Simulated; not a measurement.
**La: 6 runs along one coordinate**

System: La (C2/c, 2 atoms in the cell).
Method: DFT, r2SCAN, plane waves (500 eV) with PAW, scalar-relativistic, spin-polarised.

The 6 runs differ only in the geometry, by an even scaling of the cell at fixed fractional positions.

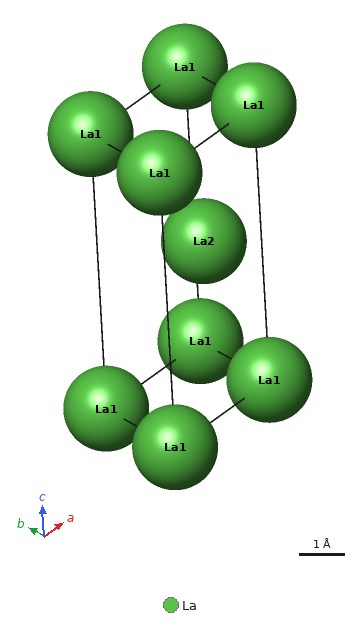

Figure 1. The structure of run 4 (spheres-only view of the reduced cell, seen slightly off an axis; atoms are numbered from 1 in the order of the input).

**Input of run 4**
```yaml
crystal:
  lattice:
    - [-4.2340541341, 4.2450148562, 1.8255446839]
    - [4.2450148562, -4.2340541341, 1.8255446839]
    - [2.3628607753, 2.3628607753, -1.8054701013]
  atoms:
    - { symbol: La, position: [0.9988682082, 0.0011317918, 0.0], spin: 1.0 }
    - { symbol: La, position: [0.7511317918, 0.2488682082, 0.5], spin: 1.0 }
hamiltonian:
  xc: r2scan
  pseudopotentials:
    kind: paw
    paw:
      La: "pseudopotentials/La.paw"
basis:
  ecutwfc: 500
  fft_grid_basis: typed
kpoints:
  mp_grid: { grid: [11, 11, 11], shift: [0, 0, 0] }
magnetization:
  spin_polarized: true
scf:
  occupations: { method: fermi_dirac, width: 0.05 }
  lower_state_search: "off"
output:
  stress: true
```

Command:
```bash
dft run input.yaml --threads 2 --pin off --max-ram 6144MiB --backend cpu --events-out ev --progress --plain --runs-dir out
```

Run 2 differs from it as follows:
```diff
-    - [-4.2340541341, 4.2450148562, 1.8255446839]
-    - [4.2450148562, -4.2340541341, 1.8255446839]
-    - [2.3628607753, 2.3628607753, -1.8054701013]
+    - [-4.1179937404, 4.1286540163, 1.7755043613]
+    - [4.1286540163, -4.1179937404, 1.7755043613]
+    - [2.298091988, 2.298091988, -1.7559800466]
```

**Results, with one run withheld**

```tsv
run	volume per atom (Å³)	free energy per atom, from the lowest run given (meV)	pressure (GPa)
1	32.259	47.18	3.66
2	33.726	?	?
3	35.192	4.95	1.07
4	36.658	0.00	0.04
5	38.125	3.80	−0.85
6	41.057	33.63	−2.34
```

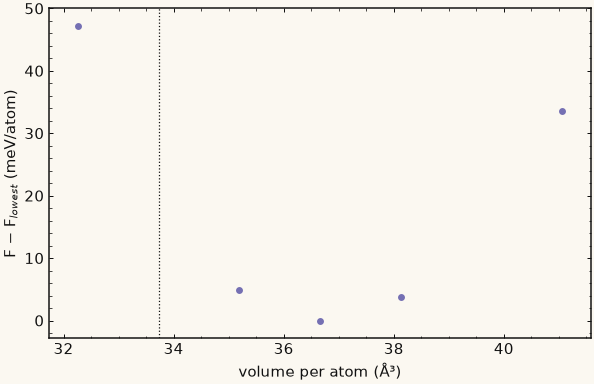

Figure 2. Free energy per atom of the runs given; the dotted line marks run 2.

Estimate the energy of run 2 from the others.

A cubic polynomial in V^(−2/3) (the Birch–Murnaghan form), fitted to the 5 runs given, misses them by at most 0.04 meV per atom. With x = V^(−2/3) − 0.09094 Å⁻², it reads F = 0.084556 + 635.25 x + 7.5112e+05 x² − 6.1037e+06 x³ (meV per atom). At run 2 it gives 20.20 meV per atom, and the run itself gives 20.11. The slope of the fit gives a pressure −dF/dV of 2.28 GPa there, and the run prints 2.28 GPa. The fit has its minimum at 36.719 Å³ per atom, where V d²F/dV² gives 24.1 GPa. Cell shape and fractional positions are held, so this is the stiffness under even scaling; the relaxed bulk modulus wasn't computed.

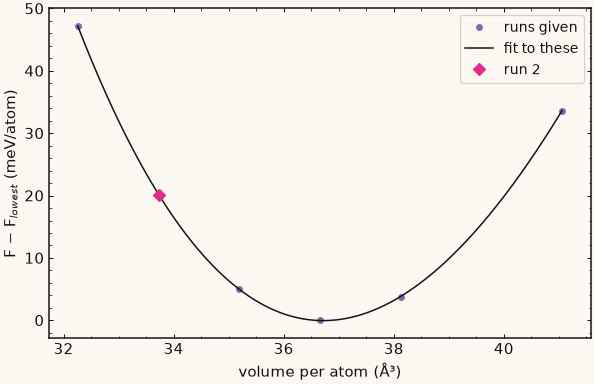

Figure 3. The fit and the withheld run.

**Output, shortened to warnings, some set-up lines, iterations and results (run 2)**
```
WARN: the starting moments were not kept: the SCF closed with an absolute magnetisation of 1.0e-4 μB, where they sum to 2 μB in size (2 sites). That is at most 0.1 of that sum. Measured as dr2_m measures the in/out step, that magnetisation stands 5.3e-10 eV from none, at or under the dr2_threshold of 1.0e-7 eV: it is no larger than a step whose dr2_m would equal this threshold. The system may …
Basis set: ecut = 500 eV, 1713 PW (Γ), exchange–correlation on 180×180×108 points (64 copies of the dense FFT grid, shifted against one another)
Symmetry: 4 space group operations
k-points: 366 of 1331
Initial density: superposition of atomic densities (chi_scale 0.1, normalization cell)
[...]
SCF iter   1: F=-12528.968789 eV  HF=-12529.108290 eV  |F-HF|=1.40e-1  |Δ(HF+E_count)|=         —  Δρ=3.16e-2 (↑3.16e-2 ↓1.50e-2)  dr2=6.99e-1  dr2_τ=5.73e-3  dr2_m=2.35e-1  …
SCF iter   2: F=-12529.098949 eV  HF=-12529.220135 eV  |F-HF|=1.21e-1  |Δ(HF+E_count)|=   1.12e-1  Δρ=2.29e-2 (↑2.29e-2 ↓1.14e-2)  dr2=3.74e-1  dr2_τ=2.61e-3  dr2_m=1.26e-1  …
SCF iter   3: F=-12529.212495 eV  HF=-12529.138968 eV  |F-HF|=7.35e-2  |Δ(HF+E_count)|=   8.12e-2  Δρ=1.06e-2 (↑1.06e-2 ↓9.89e-3)  dr2=4.85e-3  dr2_τ=9.84e-4  dr2_m=6.39e-2  …
SCF iter   4: F=-12529.219175 eV  HF=-12529.177956 eV  |F-HF|=4.12e-2  |Δ(HF+E_count)|=   3.90e-2  Δρ=7.72e-3 (↑7.72e-3 ↓7.65e-3)  dr2=2.45e-3  dr2_τ=2.37e-4  dr2_m=3.60e-2  …
SCF iter   5: F=-12529.223335 eV  HF=-12529.199420 eV  |F-HF|=2.39e-2  |Δ(HF+E_count)|=   2.15e-2  Δρ=5.78e-3 (↑5.73e-3 ↓5.78e-3)  dr2=6.02e-5  dr2_τ=1.27e-4  dr2_m=2.04e-2  …
[... 10 lines ...]
SCF iter  16: F=-12529.236330 eV  HF=-12529.236330 eV  |F-HF|=5.45e-9  |Δ(HF+E_count)|=   1.30e-7  Δρ=1.14e-6 (↑7.21e-7 ↓1.14e-6)  dr2=1.11e-9  dr2_τ=1.14e-11  dr2_m=3.63e-10 …
SCF iter  17: F=-12529.236330 eV  HF=-12529.236330 eV  |F-HF|=4.94e-9  |Δ(HF+E_count)|=   6.39e-9  Δρ=6.06e-7 (↑4.90e-7 ↓6.06e-7)  dr2=3.10e-10  dr2_τ=7.00e-12  …
SCF iter  18: F=-12529.236330 eV  HF=-12529.236330 eV  |F-HF|=1.28e-9  |Δ(HF+E_count)|=   6.65e-9  Δρ=2.82e-7 (↑2.82e-7 ↓2.50e-7)  dr2=5.48e-11  dr2_τ=1.20e-12  …
SCF iter  19: F=-12529.236330 eV  HF=-12529.236330 eV  |F-HF|=2.13e-10  |Δ(HF+E_count)|=   1.70e-9  Δρ=1.79e-7 (↑1.79e-7 ↓1.55e-7)  dr2=1.38e-11  dr2_τ=2.96e-13  …
SCF 1 converged in 19 iterations: F = -12529.236330 eV  dr2 = 1.38e-11
this state was not tested for a lower state beside it, because the mixer in use, unlike msr1, does not test its closes by its own steps (another_mixer; see scf.mixing.algorithm and scf.lower_state_search)
SCF converged after 19 iterations
Magnetization: 0.0000 μB (11.0000 up, 11.0000 down)
Absolute magnetization: 0.0001 μB (∫|ρ↑−ρ↓|, with the PAW one-centre terms)
Spin contamination: 0.0000 ħ² per cell (⟨S²⟩ above its minimum at these occupations)
Per-site moments (μB) at R_I (Å): [(4.364420932965007e-6, 1.4145284038954462), (4.364420932978912e-6, 1.4145284038954462)]
Free energy (F): -12529.236330 eV
Harris-Foulkes:  -12529.236330 eV  (|F-HF|=2.13e-10)
Internal energy: -12529.210811 eV  (E = F + TS)
E sigma→0 (E₀):  -12529.223571 eV
Entropy (-TS):   -0.025519 eV (-12.760 meV/atom)
Fermi energy:    12.383126 eV
--- Per-component energies (eV) ---
  E_band       = -72.690690
  E_kinetic    = 389.566107
  E_local      = -601.866233  (includes V_loc(G=0)·N_el)
  E_nonlocal   = 185.746572
  E_hartree    = 191.788024
  E_xc         = -265.575073
  E_vxc        = -323.296320  (∫ρ·V_xc dr)
  E_paw        = -10873.656760  (= ΣΔE_a)
  E_vpaw       = -123.293649  (= ΣTr[D̂ρ^β])
  E_aug_tail   = 0.000000  (compensation charges beyond the density's cutoff)
  E_vtau       = 16.876783  (kinetic-family band-sum trace: ∫τ·v_τ [+ j·A + Jᵃ·Aᵃ] dr)
  E_ewald      = -1555.350473
  E_core_change = 0.137025  (= ΣΔE_core)
  E_smearing   = -0.025519  (= −TS)
  E_closure    = 0.000000  (closes the sum)
  Σ components = -12529.236330   (vs F -12529.236330, Δ=0.00e0)
--- Stress (GPa, compression-positive) ---
        2.191800       0.011868      -0.107923
        0.011868       2.191800      -0.107923
       -0.107923      -0.107923       2.455062
  P = ⅓ Tr σ = 2.2796 GPa (22.796 kbar)
```

The program warns: some starting moments were not kept; the state was not tested for a lower one.

Time and hardware: 6 timed runs behind this (r2SCAN equation of state; inputs of 2 atoms) needed 57 s to 1.7 min of wall time each (median 76 s), on 2 threads of Intel Xeon 6975P-C (Granite Rapids). The hosts were shared, so the times are rough. The program was a development build.
